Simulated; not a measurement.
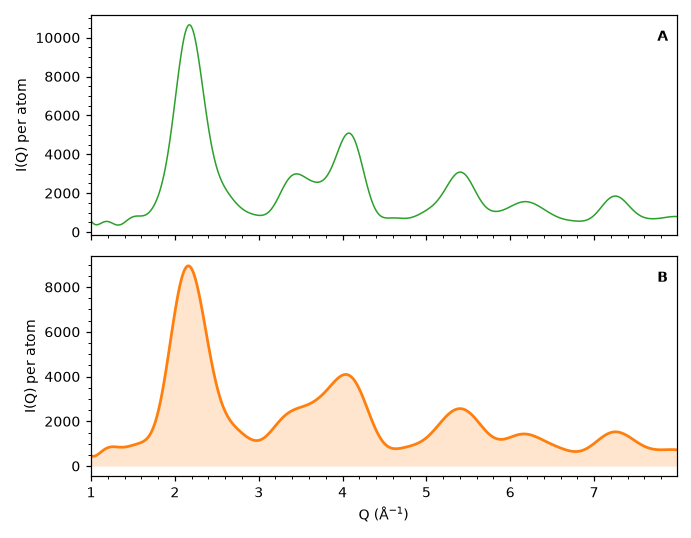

X-ray scattering of spheres cut from the crystal structure of Yb (P6_3/mmc, a = 3.640 Å, b = 3.640 Å, c = 11.899 Å, α = 90.00°, β = 90.00°, γ = 120.00°), calculated atom by atom with the Debye equation (B = 0.5 Å², no relaxation of the surface). Structure used: the input geometry of an electronic-structure calculation (not necessarily at equilibrium); the starting structure was generated, so it need not be a known form of this composition.

The spheres are 14 and 20 Å across. Which curve is which?

curve A: 20 Å (135 atoms); curve B: 14 Å (51 atoms). Peak widths go roughly as 2π/D, so the largest sphere has the sharpest peaks.

Index the main peaks of the largest sphere.

Q ≈ 2.17 Å⁻¹: 101 + 004 + 102; Q ≈ 3.45 Å⁻¹: 105 + 110; Q ≈ 4.07 Å⁻¹: 114 + 202.

Timing: the calculation behind this (4 atoms in its input, 2 SCF iterations) needed 8.3 min of wall time on 4 threads (processor not recorded). The program was a development build.
